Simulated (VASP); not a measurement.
Geometry relaxation of HgSe (part 3 of 3)

The same run, continued: HgSe (P3₁21, 6 atoms in the cell); Kohn-Sham DFT of a periodic cell, PBE, VASP PAW PBE potentials, recommended, no spin polarisation (VASP 6.6.1); cutoff 600 eV, 9×9×3 k-mesh, Gaussian smearing of 0.03 eV. 

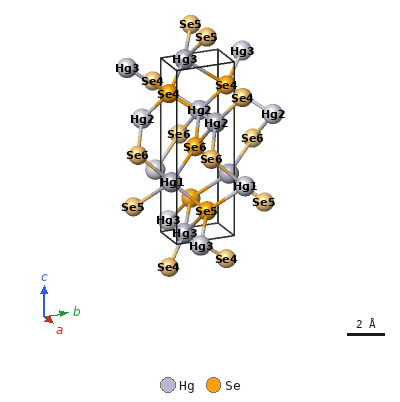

Fig. 1: The geometry at step 3 of the log (ball-and-stick view of the cell of the calculation, seen slightly off an axis; neighbours outside the cell are drawn fainter; atoms are numbered from 1 in the order of the input).

Parts of OUTCAR, continued
```
  FREE ENERGIE OF THE ION-ELECTRON SYSTEM (eV)
  ---------------------------------------------------
  free  energy   TOTEN  =       -11.9681759038 eV

  energy  without entropy=      -11.9681759038  energy(sigma->0) =      -11.96817590

  enthalpy is  TOTEN    =        -9.7728365266 eV   P V=        2.1953393771

--------------------------------------- Ionic step        6  -------------------------------------------

 number of electron      54.0000002 magnetization

 Free energy of the ion-electron system (eV)
  ---------------------------------------------------
  ext. energy  EPLUGINS =         0.00000000
  ---------------------------------------------------
  free energy    TOTEN  =       -11.96657490 eV

  energy without entropy =      -11.96657490  energy(sigma->0) =      -11.96657490

 E-fermi :   2.2100     XC(G=0):  -9.6388     alpha+bet : -7.1256

 val. band max:        2.0875809574   @ k =   0.0000   0.0000   0.3333
 cond. band min:       2.6971232415   @ k =   0.0000   0.0000   0.0000
 fundamental gap:      0.6095422841
 Fermi energy:         2.2100380416

 k-point     1 :       0.0000    0.0000    0.0000
  band No.  band energies     occupation
      1     -11.2470      2.00000
      2     -10.4864      2.00000
      3     -10.4864      2.00000
      4      -5.0247      2.00000
      5      -5.0247      2.00000
      6      -4.7011      2.00000
      7      -4.6643      2.00000
      8      -4.6643      2.00000
      9      -4.4597      2.00000
     10      -4.3087      2.00000
     11      -4.3032      2.00000
     12      -4.3032      2.00000
     13      -4.1316      2.00000
     14      -4.1316      2.00000
     15      -4.0455      2.00000
     16      -4.0276      2.00000
     17      -4.0276      2.00000
     18      -4.0005      2.00000
     19      -2.2723      2.00000
     20      -2.2723      2.00000
     21       0.3805      2.00000
     22       0.4502      2.00000
     23       0.8369      2.00000
     24       0.8369      2.00000
     25       1.8033      2.00000
     26       2.0283      2.00000
     27       2.0283      2.00000
     28       2.6971      0.00000
     29       4.7415      0.00000
     30       4.7415      0.00000
     31       6.4348      0.00000
     32       6.4348      0.00000

 k-point     2 :       0.1111    0.0000    0.0000
  band No.  band energies     occupation
      1     -11.1880      2.00000
      2     -10.4768      2.00000
      3     -10.4638      2.00000
      4      -5.0449      2.00000
      5      -5.0353      2.00000
      6      -4.6997      2.00000
      7      -4.6306      2.00000
      8      -4.5738      2.00000
      9      -4.4447      2.00000
     10      -4.3068      2.00000
     11      -4.2979      2.00000
     12      -4.2943      2.00000
     13      -4.1466      2.00000
     14      -4.1324      2.00000
     15      -4.0677      2.00000
     16      -4.0219      2.00000
     17      -3.9923      2.00000
     18      -3.9920      2.00000
     19      -2.2609      2.00000
     20      -2.1978      2.00000
     21      -0.4707      2.00000
     22       0.2427      2.00000
     23       0.7935      2.00000
     24       1.1270      2.00000
     25       1.5759      2.00000
     26       1.8306      2.00000
     27       1.9938      2.00000
     28       2.9065      0.00000
     29       4.9106      0.00000
     30       5.0713      0.00000
     31       6.0113      0.00000
     32       6.2244      0.00000

 k-point     3 :       0.2222    0.0000    0.0000
  band No.  band energies     occupation
      1     -11.0286      2.00000
      2     -10.4573      2.00000
      3     -10.4048      2.00000
      4      -5.0613      2.00000
      5      -5.0289      2.00000
      6      -4.6736      2.00000
      7      -4.5572      2.00000
      8      -4.4469      2.00000
      9      -4.4242      2.00000
     10      -4.3160      2.00000
     11      -4.2721      2.00000
     12      -4.2658      2.00000
     13      -4.1579      2.00000
     14      -4.1160      2.00000
     15      -4.0728      2.00000
     16      -3.9986      2.00000
     17      -3.9683      2.00000
     18      -3.9420      2.00000
     19      -2.2966      2.00000
     20      -2.0289      2.00000
     21      -1.3808      2.00000
     22      -0.1484      2.00000
     23       0.5908      2.00000
     24       0.6604      2.00000
     25       0.9502      2.00000
     26       1.5793      2.00000
     27       1.9069      2.00000
     28       3.6531      0.00000
     29       4.4815      0.00000
     30       5.1185      0.00000
     31       5.7968      0.00000
     32       7.0512      0.00000

 k-point     4 :       0.3333    0.0000    0.0000
  band No.  band energies     occupation
      1     -10.8217      2.00000
      2     -10.4478      2.00000
      3     -10.3361      2.00000
      4      -5.0429      2.00000
      5      -4.9931      2.00000
      6      -4.6801      2.00000
      7      -4.5258      2.00000
      8      -4.4500      2.00000
      9      -4.4256      2.00000
     10      -4.2714      2.00000
     11      -4.2380      2.00000
     12      -4.1944      2.00000
     13      -4.1203      2.00000
     14      -4.0786      2.00000
     15      -3.9835      2.00000
     16      -3.9623      2.00000
     17      -3.9205      2.00000
     18      -3.9005      2.00000
     19      -2.5092      2.00000
     20      -2.1918      2.00000
     21      -1.6642      2.00000
     22      -0.3578      2.00000
     23      -0.1206      2.00000
     24       0.2765      2.00000
     25       0.7053      2.00000
     26       1.3619      2.00000
     27       1.6340      2.00000
     28       3.5762      0.00000
     29       4.4680      0.00000
     30       4.8173      0.00000
     31       5.6157      0.00000
     32       7.2351      0.00000

 k-point     5 :       0.4444    0.0000    0.0000
  band No.  band energies     occupation
      1     -10.6532      2.00000
      2     -10.4638      2.00000
      3     -10.2923      2.00000
      4      -5.0086      2.00000
      5      -4.9489      2.00000
      6      -4.7023      2.00000
      7      -4.5667      2.00000
      8      -4.5003      2.00000
      9      -4.4494      2.00000
     10      -4.2750      2.00000
     11      -4.2006      2.00000
     12      -4.1201      2.00000
     13      -4.0715      2.00000
     14      -4.0417      2.00000
     15      -3.9950      2.00000
     16      -3.9336      2.00000
     17      -3.9124      2.00000
     18      -3.6152      2.00000
     19      -2.6961      2.00000
     20      -2.5324      2.00000
     21      -1.6639      2.00000
     22      -0.7364      2.00000
     23      -0.2622      2.00000
     24       0.0454      2.00000
     25       0.7598      2.00000
     26       1.2232      2.00000
     27       1.4120      2.00000
     28       3.2473      0.00000
     29       4.2808      0.00000
     30       4.5584      0.00000
     31       5.4532      0.00000
     32       7.3568      0.00000

 [... the levels of 18 k-points are left out ...]

 k-point    24 :      -0.1111    0.3333    0.3333
  band No.  band energies     occupation
      1     -10.8187      2.00000
      2     -10.6492      2.00000
      3     -10.2292      2.00000
      4      -5.2485      2.00000
      5      -4.7697      2.00000
      6      -4.6246      2.00000
      7      -4.5501      2.00000
      8      -4.4700      2.00000
      9      -4.3970      2.00000
     10      -4.3474      2.00000
     11      -4.2356      2.00000
     12      -4.1871      2.00000
     13      -4.1451      2.00000
     14      -4.1062      2.00000
     15      -4.0600      2.00000
     16      -3.9940      2.00000
     17      -3.9486      2.00000
     18      -3.8741      2.00000
     19      -2.2681      2.00000
     20      -2.1370      2.00000
     21      -1.7768      2.00000
     22      -0.4581      2.00000
     23       0.1088      2.00000
     24       0.6539      2.00000
     25       0.9066      2.00000
     26       1.1634      2.00000
     27       1.6227      2.00000
     28       3.9077      0.00000
     29       4.5422      0.00000
     30       4.7365      0.00000
     31       6.1622      0.00000
     32       6.8325      0.00000

 [... further k-points ...]

------------------------ aborting loop because EDIFF is reached ----------------------------------------

  FORCE on cell =-STRESS in cart. coord.  units (eV):
  Direction    XX          YY          ZZ          XY          YZ          ZX
  --------------------------------------------------------------------------------------
  -------------------------------------------------------------------------------------
  Total        2.2008376      2.2008376      2.2035059      0.0000000      0.0000000      0.0000000
  in kB       22.5730884     22.5730886     22.6004567      0.0000000      0.0000000      0.0000000
  external PRESSURE =       0.0822112 kB  Pullay stress =      22.5000000 kB

 VOLUME and BASIS-vectors are now :
 -----------------------------------------------------------------------------
  energy-cutoff  :      600.00
  volume of cell :      156.21
      direct lattice vectors                 reciprocal lattice vectors
     4.295163673 -0.000000000  0.000000000     0.232819999  0.134418688  0.000000000
    -2.147581836  3.719720868 -0.000000000     0.000000000  0.268837377  0.000000000
    -0.000000000 -0.000000000  9.777268052    -0.000000000  0.000000000  0.102278059

 POSITION                                       TOTAL-FORCE (eV/Angst)
 -----------------------------------------------------------------------------------
      2.90306     -0.00000      3.25909         0.003474     -0.000000     -0.000000
      2.84363      2.51413      6.51818        -0.001737      0.003009      0.000000
      0.69605      1.20559      0.00000        -0.001737     -0.003009     -0.000000
      2.26510     -0.00000      8.14772         0.000528     -0.000000      0.000000
     -1.13255      1.96163      1.62954        -0.000264      0.000457     -0.000000
      1.01503      1.75809      4.88863        -0.000264     -0.000457     -0.000000
 -----------------------------------------------------------------------------------
    total drift:                                0.000015     -0.000019      0.000000

  FREE ENERGIE OF THE ION-ELECTRON SYSTEM (eV)
  ---------------------------------------------------
  free  energy   TOTEN  =       -11.9665749035 eV

  energy  without entropy=      -11.9665749035  energy(sigma->0) =      -11.96657490

  enthalpy is  TOTEN    =        -9.7728633293 eV   P V=        2.1937115742

 reached required accuracy - stopping structural energy minimisation
```

CONTCAR
```
HgSe
   1.00000000000000
     4.2951636725220794   -0.0000000000000000    0.0000000000000000
    -2.1475818362610397    3.7197208684892087   -0.0000000000000000
    -0.0000000000000000   -0.0000000000000000    9.7772680517680239
  Hg              Se
     3     3
Direct
     0.6758913753711051    0.0000000000000000    0.3333333300000021
     0.9999999999975631    0.6758913753662313    0.6666666699999979
     0.3241086246313318    0.3241086246337687    0.0000000000000000
     0.5273597454361799    0.0000000000000000    0.8333333300000021
     0.0000000000012014    0.5273597454385756    0.1666666699999979
     0.4726402545626259    0.4726402545614246    0.5000000000000000

  0.00000000E+00  0.00000000E+00  0.00000000E+00
  0.00000000E+00  0.00000000E+00  0.00000000E+00
  0.00000000E+00  0.00000000E+00  0.00000000E+00
  0.00000000E+00  0.00000000E+00  0.00000000E+00
  0.00000000E+00  0.00000000E+00  0.00000000E+00
  0.00000000E+00  0.00000000E+00  0.00000000E+00
```

Trajectory as extended XYZ (Å, eV, eV/Å), 6 frames, from step=0 to step=5
```
6
Lattice="4.3002 0.0000 0.0000 -2.1501 3.7241 0.0000 0.0000 0.0000 9.7525" Properties=species:S:1:pos:R:3:forces:R:3 step=0 energy=-11.96604
Hg    2.9058    0.0000    3.2508    0.0023   0.0000   0.0000
Hg    2.8473    2.5165    6.5017   -0.0011   0.0020   0.0000
Hg    0.6972    1.2076    0.0000   -0.0011  -0.0020   0.0000
Se    2.2691    0.0000    8.1271   -0.0049   0.0000   0.0000
Se   -1.1346    1.9651    1.6254    0.0024  -0.0042   0.0000
Se    1.0155    1.7590    4.8762    0.0024   0.0042   0.0000
6
Lattice="4.2995 -0.0000 0.0000 -2.1497 3.7234 -0.0000 -0.0000 0.0000 9.7583" Properties=species:S:1:pos:R:3:forces:R:3 step=1 energy=-11.96661
Hg    2.9054    0.0000    3.2528    0.0026   0.0000   0.0000
Hg    2.8468    2.5162    6.5055   -0.0013   0.0022   0.0000
Hg    0.6970    1.2073    0.0000   -0.0013  -0.0022   0.0000
Se    2.2685    0.0000    8.1319   -0.0053   0.0000   0.0000
Se   -1.1343    1.9646    1.6264    0.0026  -0.0046   0.0000
Se    1.0155    1.7589    4.8791    0.0026   0.0046   0.0000
6
Lattice="4.2984 -0.0000 0.0000 -2.1492 3.7225 -0.0000 -0.0000 0.0000 9.7662" Properties=species:S:1:pos:R:3:forces:R:3 step=2 energy=-11.96736
Hg    2.9049    0.0000    3.2554    0.0030   0.0000   0.0000
Hg    2.8460    2.5157    6.5108   -0.0015   0.0026   0.0000
Hg    0.6968    1.2069    0.0000   -0.0015  -0.0026   0.0000
Se    0.1184    3.7225    8.1385   -0.0058   0.0000   0.0000
Se   -1.1338    1.9638    1.6277    0.0029  -0.0050   0.0000
Se    1.0154    1.7587    4.8831    0.0029   0.0050   0.0000
6
Lattice="4.2963 -0.0000 0.0000 -2.1482 3.7207 -0.0000 -0.0000 0.0000 9.7821" Properties=species:S:1:pos:R:3:forces:R:3 step=3 energy=-11.96880
Hg    2.9037    0.0000    3.2607    0.0038   0.0000   0.0000
Hg    2.8444    2.5147    6.5214   -0.0019   0.0033   0.0000
Hg    0.6963    1.2060    0.0000   -0.0019  -0.0033   0.0000
Se    2.2659    0.0000    8.1517   -0.0069   0.0000   0.0000
Se   -1.1329    1.9623    1.6303    0.0034  -0.0060   0.0000
Se    1.0152    1.7584    4.8910    0.0034   0.0060   0.0000
6
Lattice="4.2972 -0.0000 0.0000 -2.1486 3.7215 -0.0000 -0.0000 0.0000 9.7751" Properties=species:S:1:pos:R:3:forces:R:3 step=4 energy=-11.96818
Hg    2.9042    0.0000    3.2584    0.0035   0.0000   0.0000
Hg    2.8451    2.5151    6.5167   -0.0017   0.0030   0.0000
Hg    0.6965    1.2064    0.0000   -0.0017  -0.0030   0.0000
Se    2.2667    0.0000    8.1459   -0.0064   0.0000   0.0000
Se   -1.1333    1.9630    1.6292    0.0032  -0.0055   0.0000
Se    1.0153    1.7585    4.8875    0.0032   0.0055   0.0000
6
Lattice="4.2952 -0.0000 0.0000 -2.1476 3.7197 -0.0000 -0.0000 -0.0000 9.7773" Properties=species:S:1:pos:R:3:forces:R:3 step=5 energy=-11.96658
Hg    2.9031    0.0000    3.2591    0.0035   0.0000   0.0000
Hg    2.8436    2.5141    6.5182   -0.0017   0.0030   0.0000
Hg    0.6960    1.2056    0.0000   -0.0017  -0.0030   0.0000
Se    2.2651    0.0000    8.1477    0.0005   0.0000   0.0000
Se   -1.1325    1.9616    1.6295   -0.0003   0.0005   0.0000
Se    1.0150    1.7581    4.8886   -0.0003  -0.0005   0.0000
```

This output came from the following input.

INCAR
```
PREC = Accurate
ENCUT = 600
EDIFF = 1E-7
ISMEAR = 0
SIGMA = 0.03
LREAL = F
LASPH = T
NELM = 80
ALGO = Normal
ISIF = 3
LWAVE = F
LCHARG = F
GGA = PE
IBRION = 2
NSW = 90
EDIFFG = -0.005
PSTRESS = 22.5
KPAR = 2
```

KPOINTS
```
regular mesh
0
Gamma
  9 9 3
```

POSCAR
```
HgSe                                    
1.0
    4.3002252488     -0.0000000000      0.0000000000
   -2.1501126244      3.7241043197      0.0000000000
   -0.0000000000      0.0000000000      9.7524921468
  Hg              Se            
     3     3
Direct
     0.6757371197339715    0.0000000000000000    0.3333333300000021
     0.9999999999975706    0.6757371197291132    0.6666666699999979
     0.3242628802684577    0.3242628802708870    0.0000000000000000
     0.5276816718620334    0.0000000000000000    0.8333333300000021
     0.0000000000011834    0.5276816718644004    0.1666666699999979
     0.4723183281367832    0.4723183281355998    0.5000000000000000
```

Launched with:
```bash
cat potpaw_PBE.64/Hg/POTCAR potpaw_PBE.64/Se/POTCAR > POTCAR
mpirun -np 2 vasp_std > vasp.out
```

Summary

- outcome: converged
- space group (tolerance 0.01 Å): P3₁21 (152)
- electrons treated: 54
- free energy: −11.9666 eV
- Fermi energy: 2.210 eV
- gap on the k-point mesh: 0.61 eV
- pressure: 2.26 GPa
- final volume: 156.21 Å³
- largest force (length of the vector) at the end: 0.003 eV/Å
- final cell: a = 4.295 Å, b = 4.295 Å, c = 9.777 Å, α = 90.00°, β = 90.00°, γ = 120.00°
- hardware: 2 threads of Intel Xeon (Granite Rapids), 64 GiB of memory available, shared host
- wall time: 3.1 min (CPU time 6.1 min)
- peak memory: 0.42 GiB

Remarks

Spin–orbit coupling is left out, which matters for Hg.
